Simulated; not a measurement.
Os: single-point calculation

System: Os (slab, 3 atoms in the cell).
Method: DFT, LDA, all-electron LAPW, scalar-relativistic, no spin polarisation.

Figures and captions count atoms from 1; the log counts them from 0 in places.

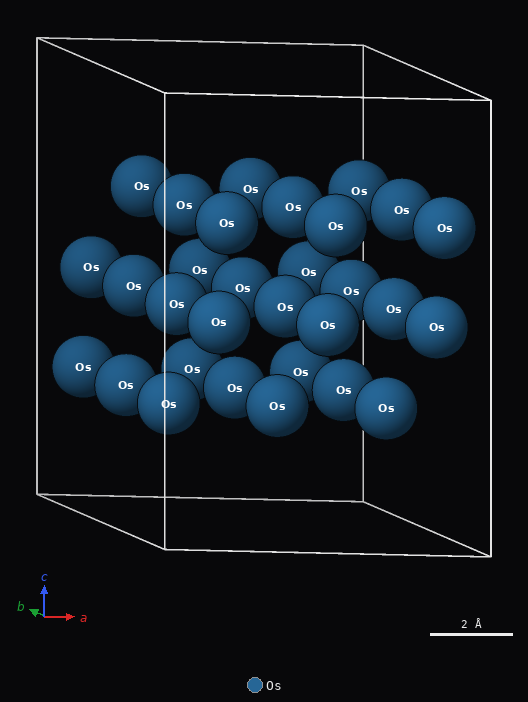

Figure 1. The input geometry (spheres-only view of the 3 × 3 repeat of the cell, with the vacuum cut short, seen slightly off an axis). An atom can appear more than once, as a periodic image.

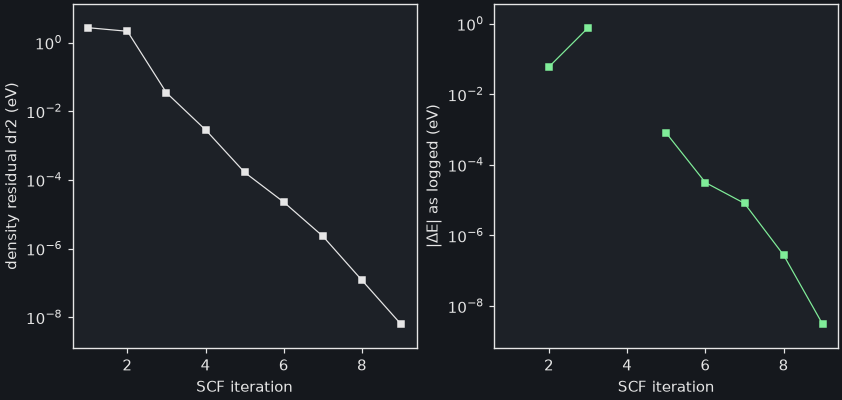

Figure 2. Convergence of the self-consistent field: density residual dr2 and size of the energy change against the SCF iteration. The residual falls at every step.

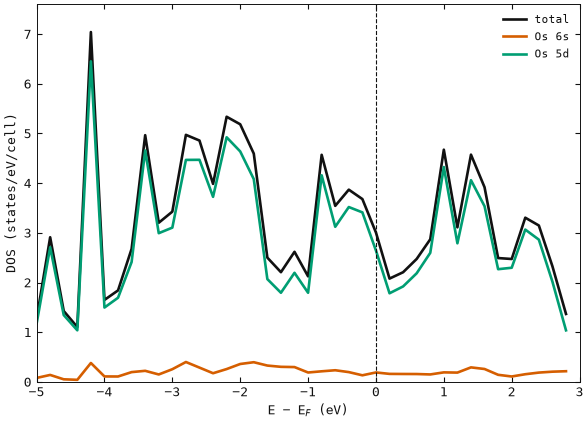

Figure 3. Density of states (projected on atomic shells), with energies from the Fermi level. There are states at the Fermi level: a metal at this level of theory.

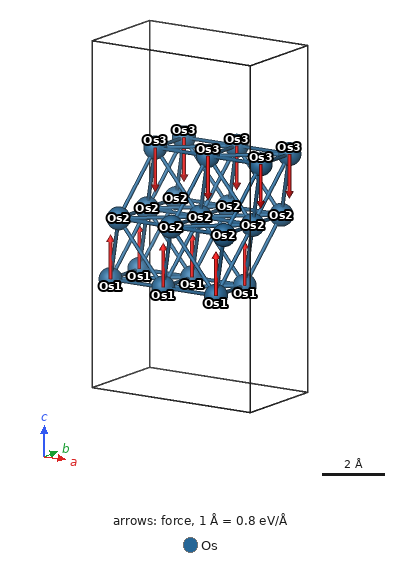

Figure 4. Forces on the atoms as red arrows (ball-and-stick view of the 3 × 2 repeat of the cell, with the vacuum cut short, seen slightly off an axis; atoms are numbered from 1 in the order of the input). The largest act on Os1, Os3 (1.18 eV/Å). The geometry is not a stationary point of this energy.

These pictures come from the run below.

## Input file
```yaml
crystal:
  lattice:
    - [2.6891484158, 0.0, 0.0]
    - [-1.3445742079, 2.3288708427, 0.0]
    - [0.0, 0.0, 20.3914]
  atoms:
    - { symbol: Os, position: [0.1666666665, 0.3333333335, 0.3923232105] }
    - { symbol: Os, position: [0.5000000005, 0.9999999995, 0.4999999997] }
    - { symbol: Os, position: [0.8333333335, 0.6666666665, 0.6076767895] }
kpoints:
  mp_grid: { grid: [17, 17, 1] }
scf:
  occupations: { method: fermi_dirac, width: 0.08 }
hamiltonian:
  xc: lda
  pseudopotentials: { kind: all_electron, lapw: { basis_error: 0.001 } }
output:
  forces: true
  stress: true
  eigenvalues: true
  populations: true
  dos: { projected: true, de: 0.2, e_range: [-14, 8] }
efield:
  axis: 3
  amplitude: 0
  dipole_correction: true
```

Launched with:
```bash
dft run input.yaml --threads 1 --pin off --max-ram 3584MiB --backend cpu --events-out ev --progress --plain --runs-dir out
```

## The program's output
```
Os: projections on atomic orbitals take those of the free atom 1s2 2s2 2p6 3s2 3p6 3d10 4s2 4p6 4d10 4f14 5s2 5p6 5d6 6s2, of charge +0.00 (hamiltonian.pseudopotentials.projection_atoms)
LAPW: plane waves up to 8.740 Å⁻¹, error target 1.0e-3 eV per atom; small_component_spin mean_spin; Os in spheres of 1.345 Å, 40 of its electrons in bands, Dirac shells [] (how accurate: hamiltonian.pseudopotentials.lapw.basis_error, Limitations)
Engine: dft, aarch64-unknown-linux-gnu
Pseudopotentials: kind: all_electron
Pseudopotential: Os, LAPW, valence charge 40, lapw/all_electron/scalar/gaussian/Os, Koelling and Harmon's equation, gaussian nucleus
Functional definition: SPW92
  exchange = slater_x
  correlation = pw_c
Crystal: 3 atoms, lattice volume = 127.705 Å³
Basis set: ecut = 291.022589990212 eV, 1449 PW (Γ), exchange–correlation at level 2
Bands: 72, of which v1, the nominal top of the filled ones, is band 60 counted from 1 (59 counted from 0)
Symmetry: 6 space group operations
k-points: 33 of 289 (time reversal used)
Non-local potential: Os, projectors of the file, none
Initial density: superposition of atomic densities (neutral atoms: chi_scale 0, normalization atom)
Initial wavefunctions: plane waves of lowest kinetic energy (no species holds an atomic orbital)
Functional: x = slater, c = lda
iter 1 solved again at ethr=2.25e-3 eV; its pass at ethr=1.00e-1 eV (dr2=2.70e0 eV) is discarded
SCF iter   1: F=—  HF=-1407478.047782 eV  |F-HF|=—  |Δ(HF+E_count)|=         —  Δρ=2.30e-2  dr2=2.70e0  ethr=2.25e-3  p=0.000 e·Å  D=5.05e-14 V/Å  ΔV_dip=-0.00 eV  dr2_dipole=5.31e-12  V_vac-E_F(+/−)=7.12/7.12 eV  ⟨swp⟩=2.0  Hψ=14957  notcnv=0
efield: sawtooth ramp at fractional position 0.9500 (placed from the atoms, in the widest stretch of the axis that holds none; the zero of the levels goes with the place), width 0.1000; the density the first Hamiltonian is built on has a dipole p = 0.000 e·Å; the dipole correction subtracts the counter field D = 4.53e-13 V/Å, which shifts the + side's vacuum level by -0.00 eV against the − side's; the planar-averaged density in the ramp window peaks in size at 3.7e-7 e/Å³
preconditioner: auto → LDOS  [metal: Δε(μ)=0.034 eV  Ē_g=39.966 eV  σ=0.080 eV  W_gap=0.11  n_scr=22 (ndim 8)  ℏωp=30.1 eV  f_vac=0.623  D(μ)=2.36/eV (n_scr^D=10)  β→1.0]
SCF iter   2: F=—  HF=-1407477.987277 eV  |F-HF|=—  |Δ(HF+E_count)|=   6.05e-2  Δρ=1.99e-2  dr2=2.13e0  ethr=2.25e-3  p=-0.000 e·Å  D=-1.34e-6 V/Å  ΔV_dip=0.00 eV  dr2_dipole=1.59e-11  V_vac-E_F(+/−)=5.38/5.38 eV  ⟨swp⟩=3.0  Hψ=7914  notcnv=0
iter 3 solved again at ethr=2.86e-5 eV; its pass at ethr=1.77e-3 eV (dr2=3.43e-2 eV) is discarded
SCF iter   3: F=—  HF=-1407477.213814 eV  |F-HF|=—  |Δ(HF+E_count)|=   7.73e-1  Δρ=2.95e-3  dr2=3.43e-2  ethr=2.86e-5  p=-0.000 e·Å  D=-9.63e-8 V/Å  ΔV_dip=0.00 eV  dr2_dipole=1.65e-11  V_vac-E_F(+/−)=5.94/5.94 eV  ⟨swp⟩=2.0  Hψ=11834  notcnv=0
SCF iter   4: F=—  HF=-1407477.196916 eV  |F-HF|=—  |Δ(HF+E_count)|=         —  Δρ=1.00e-3  dr2=2.86e-3  ethr=2.86e-5  p=0.000 e·Å  D=1.14e-7 V/Å  ΔV_dip=-0.00 eV  dr2_dipole=1.55e-12  V_vac-E_F(+/−)=5.78/5.78 eV  ⟨swp⟩=2.7  Hψ=7006  notcnv=0
the basis was enlarged: its passes take 262.9 KiB over the memory plan, 1 of 1 planned eigensolver slots
SCF iter   5: F=—  HF=-1407477.196123 eV  |F-HF|=—  |Δ(HF+E_count)|=   7.92e-4  Δρ=3.52e-4  dr2=1.65e-4  ethr=2.38e-6  p=0.000 e·Å  D=4.19e-8 V/Å  ΔV_dip=-0.00 eV  dr2_dipole=4.56e-14  V_vac-E_F(+/−)=5.70/5.70 eV  ⟨swp⟩=3.0  Hψ=7146  notcnv=0
SCF iter   6: F=—  HF=-1407477.196092 eV  |F-HF|=—  |Δ(HF+E_count)|=   3.16e-5  Δρ=1.18e-4  dr2=2.25e-5  ethr=1.38e-7  p=0.000 e·Å  D=3.24e-8 V/Å  ΔV_dip=-0.00 eV  dr2_dipole=1.04e-13  V_vac-E_F(+/−)=5.68/5.68 eV  ⟨swp⟩=3.0  Hψ=7224  notcnv=0
SCF iter   7: F=—  HF=-1407477.196100 eV  |F-HF|=—  |Δ(HF+E_count)|=   8.12e-6  Δρ=2.25e-5  dr2=2.28e-6  ethr=1.87e-8  p=-0.000 e·Å  D=-7.60e-9 V/Å  ΔV_dip=0.00 eV  dr2_dipole=1.04e-14  V_vac-E_F(+/−)=5.67/5.67 eV  ⟨swp⟩=3.0  Hψ=7288  notcnv=0
SCF iter   8: F=—  HF=-1407477.196100 eV  |F-HF|=—  |Δ(HF+E_count)|=   2.78e-7  Δρ=6.31e-6  dr2=1.19e-7  ethr=1.90e-9  p=0.000 e·Å  D=8.46e-9 V/Å  ΔV_dip=-0.00 eV  dr2_dipole=2.57e-16  V_vac-E_F(+/−)=5.67/5.67 eV  ⟨swp⟩=3.0  Hψ=7249  notcnv=0
SCF iter   9: F=-1407477.196100 eV  HF=-1407477.196100 eV  |F-HF|=2.03e-8  |Δ(HF+E_count)|=   3.03e-9  Δρ=2.49e-6  dr2=6.21e-9  ethr=9.88e-11  p=-0.000 e·Å  D=-3.61e-9 V/Å  ΔV_dip=0.00 eV  dr2_dipole=1.27e-15  V_vac-E_F(+/−)=5.67/5.67 eV  ⟨swp⟩=3.0  Hψ=7287  notcnv=0
SCF 1 converged in 9 iterations: F = -1407477.196100 eV  dr2 = 6.21e-9
SCF converged after 9 iterations
Free energy (F): -1407477.196100 eV
Harris-Foulkes:  -1407477.196100 eV  (|F-HF|=2.03e-8)
Internal energy: -1407477.138427 eV  (E = F + TS)
E sigma→0 (E₀):  -1407477.167263 eV
Entropy (-TS):   -0.057674 eV (-19.225 meV/atom)
Fermi energy:    6.834268 eV
Dipole field:    D = -0.000000 V/Å  (p = -0.000000 e·Å, saw-weighted, corrected)
Work function:   Φ+ = 5.6672 eV   Φ− = 5.6672 eV
Levels:          The Fermi level and band energies are counted from a zero that moves with the ramp; work functions are not
--- Per-component energies (eV) ---
  E_band       = -10578.348404
  E_kinetic    = 1586592.258022
  E_xc         = -26968.804483
  E_efield     = 0.000000  (sawtooth field / dipole correction)
  E_electrostatic = -2967100.591966  (all electrons and nuclei)
  E_smearing   = -0.057674  (= −TS)
  E_closure    = 0.000000  (closes the sum)
  E_atoms      = -1407442.691222  (free atoms, spherical and without spin; not in F)
  Σ components = -1407477.196100   (vs F -1407477.196100, Δ=0.00e0)
  Basis errors (estimates in eV, not in F): energy 3.1e-4 per atom: plane waves 2.8e-4 (1.6e-4 summed), levels above the bands 8.8e-64, relativity 1.4e-8, radial functions 3.2e-5, core shells 1.1e-6; eigenvalues (radial functions only) 8.8e-7; not estimated: angular momenta, meshes, grids; target (lapw.basis_error) 1.0e-3; muffin-tin radii Os 1.345 Å
--- Forces (eV/Å), atoms counted from 1 ---
  atom   1  Os     0.00000000     0.00000000     1.17927452
  atom   2  Os     0.00000000     0.00000000     0.00000015
  atom   3  Os     0.00000000    -0.00000000    -1.17927469
  max |Σ_I F_I| component: 1.93e-8 eV/Å
--- Stress (GPa, compression-positive) ---
       -6.456748       0.000000       0.000000
       -0.000000      -6.456748      -0.000000
        0.000000      -0.000000      -6.495145
  P = ⅓ Tr σ = -6.4695 GPa (-64.695 kbar)
--- Band table (eV; the first three rows and the last of 33) ---
  k-point 0: bands = ["-260.3648", "-260.3648", "-260.3550", "-260.3401", "-260.3401", "-259.8989", "-259.8989", "-259.8989", "-259.8989", "-259.8987", "-259.8987", "-259.8850", "-259.8850", "-259.8850", "-259.8850", "-79.8027", "-79.3108", "-79.3077", "-40.3791", "-40.3761", "-40.3761", "-40.3670", "-40.3670", "-40.3550", "-40.3387", "-39.9198", "-39.9194", "-39.9091", "-39.9091", "-39.8981", "-39.8981", "-39.8976", "-39.8976", "-39.8974", "-39.8974", "-39.8953", "-39.8953", "-39.8953", "-39.8953", "-39.4627", "-38.7308", "-38.7308", "-38.7088", "-38.4828", "-38.2302", "-38.2302", "-38.2236", "-38.2236", "-3.1440", "-1.1082", "-0.7295", "3.6138", "3.7605", "3.8347", "3.8347", "4.3817", "4.3817", "4.7315", "4.7315", "5.8082", "6.8999", "6.8999", "7.1611", "7.7090", "7.7090", "8.9131", "8.9131", "12.1207", "12.4405", "13.3108", "14.7502", "16.0448"]
  k-point 1: bands = ["-260.3648", "-260.3648", "-260.3550", "-260.3401", "-260.3401", "-259.8989", "-259.8989", "-259.8989", "-259.8989", "-259.8987", "-259.8987", "-259.8850", "-259.8850", "-259.8850", "-259.8850", "-79.8001", "-79.3084", "-79.3053", "-40.3789", "-40.3762", "-40.3760", "-40.3672", "-40.3670", "-40.3546", "-40.3392", "-39.9193", "-39.9190", "-39.9089", "-39.9089", "-39.8987", "-39.8987", "-39.8978", "-39.8977", "-39.8976", "-39.8974", "-39.8954", "-39.8953", "-39.8952", "-39.8951", "-39.4547", "-38.7845", "-38.7384", "-38.6819", "-38.4856", "-38.2581", "-38.2541", "-38.2374", "-38.2304", "-2.9981", "-0.9585", "-0.5803", "3.4945", "3.6172", "3.8085", "3.9558", "4.4065", "4.4722", "4.6526", "4.8583", "5.6268", "6.7424", "6.8162", "6.8264", "7.7250", "7.9589", "8.9220", "9.4164", "12.2185", "12.5666", "13.4039", "14.8633", "16.1150"]
  k-point 2: bands = ["-260.3648", "-260.3648", "-260.3550", "-260.3401", "-260.3401", "-259.8989", "-259.8989", "-259.8989", "-259.8989", "-259.8987", "-259.8987", "-259.8850", "-259.8850", "-259.8850", "-259.8850", "-79.7929", "-79.3014", "-79.2987", "-40.3782", "-40.3764", "-40.3757", "-40.3677", "-40.3670", "-40.3536", "-40.3410", "-39.9181", "-39.9178", "-39.9085", "-39.9084", "-39.9005", "-39.9005", "-39.8987", "-39.8984", "-39.8976", "-39.8974", "-39.8955", "-39.8954", "-39.8947", "-39.8946", "-39.4319", "-38.8856", "-38.7602", "-38.6571", "-38.4958", "-38.3428", "-38.3325", "-38.2579", "-38.2498", "-2.5799", "-0.5395", "-0.1604", "3.0627", "3.4502", "3.6180", "4.3082", "4.3648", "4.5518", "4.7117", "5.2327", "5.2455", "6.0996", "6.6576", "6.7340", "7.7293", "8.4791", "8.9469", "10.3332", "12.5058", "12.9433", "13.6771", "15.1997", "16.3152"]
  k-point 32: bands = ["-260.3648", "-260.3648", "-260.3550", "-260.3401", "-260.3401", "-259.8989", "-259.8989", "-259.8989", "-259.8989", "-259.8987", "-259.8987", "-259.8850", "-259.8850", "-259.8850", "-259.8850", "-79.7185", "-79.2302", "-79.2302", "-40.3777", "-40.3766", "-40.3717", "-40.3690", "-40.3681", "-40.3583", "-40.3425", "-39.9177", "-39.9177", "-39.9060", "-39.9060", "-39.9055", "-39.9043", "-39.9039", "-39.9036", "-39.9031", "-39.9028", "-39.8936", "-39.8929", "-39.8921", "-39.8919", "-39.4396", "-39.3300", "-39.2434", "-38.8854", "-38.8312", "-38.7765", "-38.6942", "-38.5358", "-38.5280", "1.1965", "1.5008", "1.6585", "2.1148", "2.6412", "3.6225", "4.2228", "4.3296", "4.6117", "4.6736", "6.1178", "6.5280", "8.0068", "8.0969", "8.7577", "13.5591", "13.6224", "14.0708", "15.1984", "15.8123", "16.2128", "17.8940", "17.9852", "19.2926"]
--- Löwdin populations: 3 sites ---
  site symbol       q [e]
     0     Os     75.8858
     1     Os     75.7373
     2     Os     75.8858
  spilling = 0.002154 (of n_electrons = 228.000000)
```

## File populations.tsv
```
# site	symbol	l	j	q
# orbitals = lowdin
# n_electrons = 228.000000
# spilling = 0.002154
# projection_atom_Os: 1s2 2s2 2p6 3s2 3p6 3d10 4s2 4p6 4d10 4f14 5s2 5p6 5d6 6s2
0	Os	0_1S	-	1.999999
0	Os	0_2S	-	1.999989
0	Os	0_3S	-	1.999876
0	Os	0_4S	-	1.998719
0	Os	0_5S	-	1.980823
0	Os	0_6S	-	1.024659
0	Os	1_2P	-	6.000000
0	Os	1_3P	-	5.999996
0	Os	1_4P	-	5.999946
0	Os	1_5P	-	5.994163
0	Os	2_3D	-	9.999998
0	Os	2_4D	-	9.999971
0	Os	2_5D	-	6.887773
0	Os	3_4F	-	13.999914
1	Os	0_1S	-	1.999999
1	Os	0_2S	-	1.999986
1	Os	0_3S	-	1.999832
1	Os	0_4S	-	1.998258
1	Os	0_5S	-	1.973974
1	Os	0_6S	-	0.925413
1	Os	1_2P	-	6.000000
1	Os	1_3P	-	5.999996
1	Os	1_4P	-	5.999959
1	Os	1_5P	-	5.996498
1	Os	2_3D	-	9.999998
1	Os	2_4D	-	9.999965
1	Os	2_5D	-	6.843491
1	Os	3_4F	-	13.999915
2	Os	0_1S	-	1.999999
2	Os	0_2S	-	1.999989
2	Os	0_3S	-	1.999876
2	Os	0_4S	-	1.998719
2	Os	0_5S	-	1.980823
2	Os	0_6S	-	1.024659
2	Os	1_2P	-	6.000000
2	Os	1_3P	-	5.999996
2	Os	1_4P	-	5.999946
2	Os	1_5P	-	5.994163
2	Os	2_3D	-	9.999998
2	Os	2_4D	-	9.999971
2	Os	2_5D	-	6.887773
2	Os	3_4F	-	13.999914
```

## Results in brief

- outcome: converged
- electrons in bands: 120
- free energy: −1407477.1961 eV
- Fermi energy: 6.834 eV
- electronic character: metal
- largest force (length of the vector): 1.179 eV/Å
- hardware: 1 thread of Arm Neoverse V1, 24 GiB of memory available, shared host
- wall time: 3.7 min
- peak memory: 0.64 GiB

Spin–orbit coupling is left out, which matters for Os.
